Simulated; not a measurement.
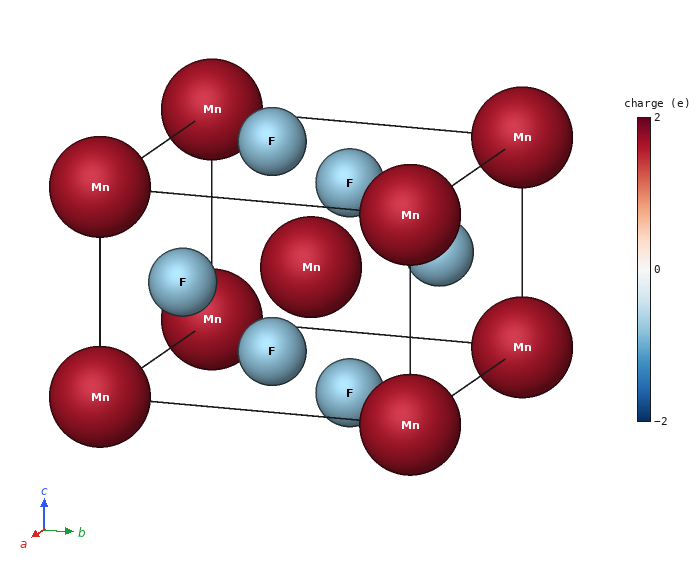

The crystal in a spheres-only representation, seen slightly off an axis. Thin lines show the simulation cell, with boundary atoms drawn in all their periodic places. The atoms of this MnF2 cell are coloured by their Bader charge.

Theory: DFT, PAW plane waves, PBE+U. Numerical settings: E_cut = 420 eV, Brillouin-zone sampling on a 5×5×7 mesh, Fermi-Dirac smearing of 0.1 eV, U_eff = 1.91 eV on Mn d, collinear spins. The state is antiferromagnetic.

Interpret the colouring.

Most positive: Mn; most negative: F. Charges: about Mn +1.6 e; F -0.8 e.

Where the cell comes from: a generated cell, made by putting these elements into a known structure type (the compound may or may not exist in this form). No relaxation was applied. The program was used for an electronic-structure calculation on it.

The run behind this (6 atoms in its input) took 84 s of wall time on one thread (processor not recorded). The program was a development build.
